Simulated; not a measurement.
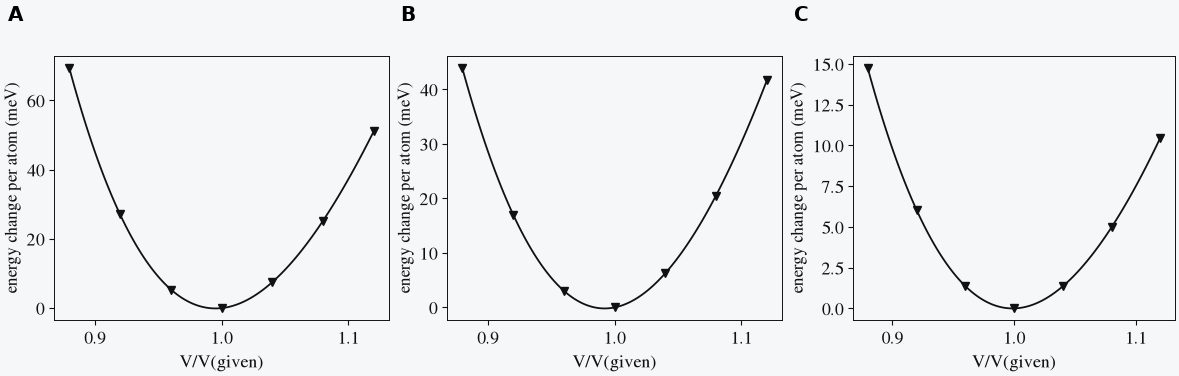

Each panel shows the energy change per atom against V/V(given) for one of these solids: La, P6_3/mmc (No. 194), 32.4 Å³/atom; Rb, P6/mmm (No. 191), 78.3 Å³/atom; Si, P6_3/mmc (No. 194), 13.8 Å³/atom.

Calculation: plane-wave DFT, scalar-relativistic PAW made under PBE with cores redone for the functional, no dispersion; the given relaxed cell is scaled uniformly, energy at zero smearing counts from the unscaled cell, pressure at the given Fermi-Dirac smearing is positive in compression. Level: LDA, no spin polarisation.

### Which panel belongs to which solid?

A is Si (energy change per atom from 0.00 meV to 69.35 meV, V0 13.77 Å³/atom, B0 95.2 GPa); B is La (energy change per atom from 0.00 meV to 43.90 meV, V0 32.15 Å³/atom, B0 29.5 GPa); C is Rb (energy change per atom from 0.00 meV to 14.74 meV, V0 78.19 Å³/atom, B0 3.5 GPa).

Cost: 21 timed runs behind this (inputs of 2 to 4 atoms) needed 0.7 to 4.6 s of wall time each (median 2.6 s), on 2 to 4 threads (processor not recorded). The program was a development build.
